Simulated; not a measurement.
Run report: Mo, single-point calculation

- system: Mo (Fd-3m, 2 atoms in the cell)
- method: DFT, revPBE, plane waves (420 eV) with PAW, scalar-relativistic, no spin polarisation

It belongs to a series of runs on one base structure; here: volume × 0.92. Figures and captions count atoms from 1; the log counts them from 0 in places.

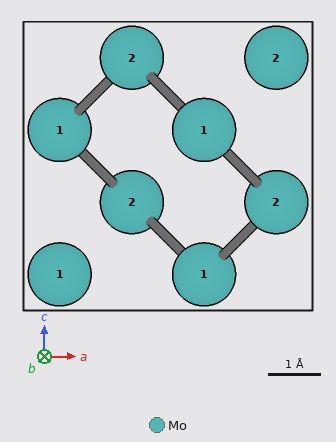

Figure 1. The structure as given in the input (ball-and-stick view of the cell 4 times as large as that of the calculation, set on its symmetry axes, along the b axis; atoms are numbered from 1 in the order of the input).

Summary

```csv
quantity,value
outcome,converged
space group (tolerance 0.01 Å),Fd-3m (227)
electrons treated,28
free energy,−9917.5660 eV
Fermi energy,13.931 eV
pressure,10.02 GPa
hardware,"2 threads of Intel Xeon (Sapphire Rapids), 192 GiB of memory available, shared host"
wall time,2 s (CPU time 3.2 s)
peak memory,0.35 GiB
```

Notes

The cell is under a pressure of 10.0 GPa at this level, so it is not at its equilibrium volume.

The input
```yaml
crystal:
  lattice:
    - [0.0, 2.7804848838, 2.7804848838]
    - [2.7804848838, 0.0, 2.7804848838]
    - [2.7804848838, 2.7804848838, 0.0]
  atoms:
    - { symbol: Mo, position: [0.125, 0.125, 0.125] }
    - { symbol: Mo, position: [0.875, 0.875, 0.875] }
hamiltonian:
  xc: revpbe
  pseudopotentials:
    kind: paw
    paw:
      Mo: "pseudopotentials/Mo.paw"
basis:
  ecutwfc: 420
  fft_grid_basis: typed
kpoints:
  mp_grid: { grid: [11, 11, 11], shift: [0, 0, 0] }
magnetization:
  spin_polarized: false
scf:
  occupations: { method: fermi_dirac, width: 0.1 }
  lower_state_search: "off"
output:
  stress: true
  write_density: true
  write_potential: true
  elf: true
  volumetric_format: npy
```

Command:
```bash
dft run input.yaml --threads 2 --pin off --max-ram 5120MiB --backend cpu --events-out ev --progress --plain --runs-dir out
```

The program's output
```
Engine: dft, x86_64-unknown-linux-gnu
Pseudopotentials: kind: paw
Pseudopotential: Mo, paw, valence charge 14, recommended cutoff 420 eV (normal), [file]
Functional definition: revPBE
  parameter kappa = 1.245
  parameter beta = 0.06672455060314922
  exchange = pbe_x(kappa = kappa, mu = beta*pi^2/3)
  correlation = pbe_c(beta = beta)
Crystal: 2 atoms, lattice volume = 42.992 Å³
Basis set: ecut = 420 eV, 869 PW (Γ)
Bands: 18, of which v1, the nominal top of the filled ones, is band 14 counted from 1 (13 counted from 0)
Symmetry: 48 space group operations
Space group: Fd-3m (ITA 227), of the structure as read, at distance tolerance 3.5e-5 Å
k-points: 56 of 1331
Non-local potential: Mo, projectors of the file, l = 0: 3, l = 1: 2, l = 2: 2, l = 3: 1
PAW form: soft (Blöchl's): semilocal exchange-correlation on the pseudo side does not see the compensation charge
PAW frozen core: Mo, regenerated for the run's functional, and the local potential with it (the file was generated under x = pbe(κ = 0.804, μ = 0.2195149727645171), c = pbe(β = 0.06672455060314922))
PAW one-centre angular grid: Mo, 590 points (default); XC on 64 Gauss nodes
Initial density: superposition of atomic densities (neutral atoms: chi_scale 0, normalization atom), corrected by the library's trained network
Initial wavefunctions: pseudopotential atomic-orbital guess
Functional: x = revpbe(κ = 1.245, μ = 0.2195149727645171), c = pbe(β = 0.06672455060314922)
SCF iter   1: F=—  HF=-9917.563369 eV  |F-HF|=—  |Δ(HF+E_count)|=         —  Δρ=6.53e-3  dr2=5.96e-3  ethr=1.77e-3  ⟨swp⟩=5.0  Hψ=4679  notcnv=0
preconditioner: auto → Kerker (q_TF=auto, 2.540 Å⁻¹)  [metal: Δε(μ)=0.010 eV  Ē_g=3.891 eV  σ=0.100 eV  W_gap=0.02  n_scr=14 (ndim 8)  ℏωp=19.6 eV  f_vac=0.000  D(μ)=2.46/eV (n_scr^D=26)]
SCF iter   2: F=—  HF=-9917.565264 eV  |F-HF|=—  |Δ(HF+E_count)|=   1.90e-3  Δρ=3.78e-3  dr2=2.25e-3  ethr=2.13e-5  ⟨swp⟩=1.5  Hψ=1543  notcnv=0
SCF iter   3: F=—  HF=-9917.566012 eV  |F-HF|=—  |Δ(HF+E_count)|=   7.47e-4  Δρ=3.17e-4  dr2=3.14e-5  ethr=8.03e-6  ⟨swp⟩=2.4  Hψ=1524  notcnv=0
SCF iter   4: F=—  HF=-9917.566033 eV  |F-HF|=—  |Δ(HF+E_count)|=   2.18e-5  Δρ=6.16e-5  dr2=1.45e-6  ethr=1.12e-7  ⟨swp⟩=2.4  Hψ=1518  notcnv=0
SCF iter   5: F=—  HF=-9917.566034 eV  |F-HF|=—  |Δ(HF+E_count)|=   4.54e-7  Δρ=2.72e-5  dr2=3.34e-7  ethr=5.18e-9  ⟨swp⟩=2.2  Hψ=1260  notcnv=0
SCF iter   6: F=-9917.566034 eV  HF=-9917.566034 eV  |F-HF|=1.05e-8  |Δ(HF+E_count)|=   1.08e-7  Δρ=4.39e-6  dr2=7.36e-9  ethr=3.57e-10  ⟨swp⟩=8.2  Hψ=6064  notcnv=0
SCF 1 converged in 6 iterations: F = -9917.566034 eV  dr2 = 7.36e-9
  greatest PAW one-centre occupation: 0.998 electrons in one spin orbital (limit 2), on the Mo atom at site 1 (counted from 0), in its partial waves of l = 0
SCF converged after 6 iterations
Free energy (F): -9917.566034 eV
Harris-Foulkes:  -9917.566034 eV  (|F-HF|=1.05e-8)
Internal energy: -9917.483746 eV  (E = F + TS)
E sigma→0 (E₀):  -9917.524890 eV
Entropy (-TS):   -0.082288 eV (-41.144 meV/atom)
Fermi energy:    13.930890 eV
--- Per-component energies (eV) ---
  E_band       = -284.880991
  E_kinetic    = 888.359142
  E_local      = -2449.984072  (includes V_loc(G=0)·N_el)
  E_nonlocal   = 294.546713
  E_hartree    = 864.795283
  E_xc         = -365.326927
  E_vxc        = -455.313399  (∫ρ·V_xc dr)
  E_paw        = -6415.808773  (= ΣΔE_a)
  E_vpaw       = -292.078711  (= ΣTr[D̂ρ^β])
  E_aug_tail   = 0.000094  (compensation charges beyond the density's cutoff)
  E_ewald      = -2733.934031
  E_core_change = -0.131176  (= ΣΔE_core)
  E_smearing   = -0.082288  (= −TS)
  E_closure    = 0.000000  (closes the sum)
  Σ components = -9917.566034   (vs F -9917.566034, Δ=0.00e0)
--- Stress (GPa, compression-positive) ---
       10.017764      -0.000000      -0.000000
       -0.000000      10.017764       0.000000
       -0.000000      -0.000000      10.017764
  P = ⅓ Tr σ = 10.0178 GPa (100.178 kbar)
--- Band table (eV; the first three rows and the last of 56) ---
  k-point 0: bands = ["-46.5932", "-45.7381", "-21.0422", "-21.0422", "-21.0422", "-19.7345", "-19.7345", "-19.7345", "8.9639", "11.4560", "11.4560", "12.4895", "12.4895", "12.4895", "15.3216", "15.3216", "15.3216", "18.6228"]
  k-point 1: bands = ["-46.5808", "-45.7516", "-21.0560", "-21.0560", "-21.0416", "-19.7344", "-19.7192", "-19.7192", "9.1212", "11.3797", "11.3797", "12.4775", "12.6322", "12.6322", "15.1058", "15.2872", "15.2872", "18.6035"]
  k-point 2: bands = ["-46.5454", "-45.7900", "-21.0917", "-21.0917", "-21.0407", "-19.7333", "-19.6797", "-19.6797", "9.5629", "11.2802", "11.2802", "12.4678", "12.8569", "12.8569", "14.5676", "15.2704", "15.2704", "18.5338"]
  k-point 55: bands = ["-46.2145", "-46.1350", "-21.3775", "-21.3398", "-20.4766", "-20.2848", "-19.4112", "-19.3776", "10.4064", "10.5613", "12.4806", "12.9439", "13.6313", "14.0083", "14.1980", "14.3686", "18.0360", "18.3409"]
```

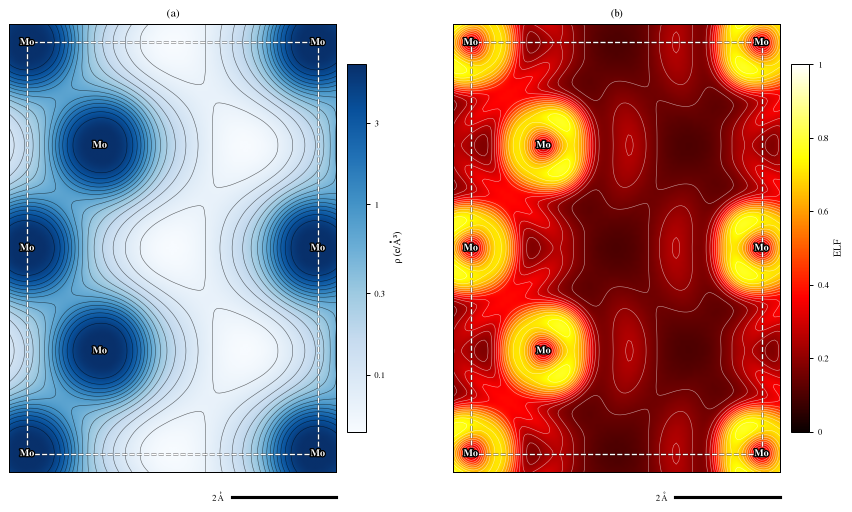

Figure 2. (a) valence electron density; (b) electron localisation function on the (110) plane of the conventional cell. The section cuts through Mo sites. Mo–Mo (2.41 Å): the density is about 0.71 e/Å³ at the midpoint; the ELF is about 0.35 at the midpoint, which marks nearly free electrons, as in a simple metal. Away from the nuclei the density in this plane falls to 0.05 e/Å³ at its lowest. The strong features right at Mo lie inside the PAW spheres (semicore, d or f shells) and say nothing about bonding. In a PAW calculation such maps are meaningful between the atoms, not at the nuclei.

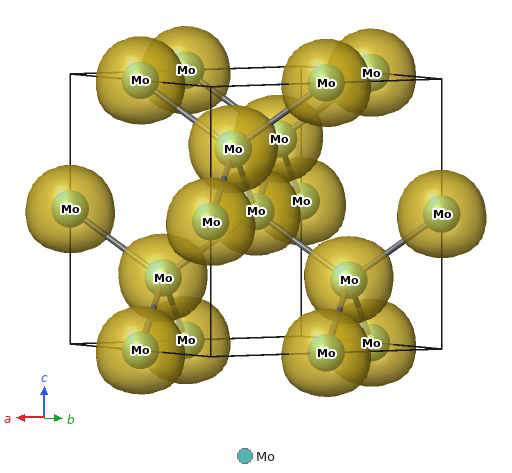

Figure 3. Isosurface of the valence pseudo-density at 1 e/Å³ (yellow), seen at an oblique angle. Sticks mark near contacts. The outline is the cell set on symmetry axes. At this value the density breaks into separate islands; it holds about 70 % of the electrons treated as valence (semicore included). It is pinched off along the Mo–Mo (2.41 Å) contacts. On the grid the lowest density along these lines, outside the cores, is 0.71 e/Å³ (Mo–Mo, 2.41 Å).
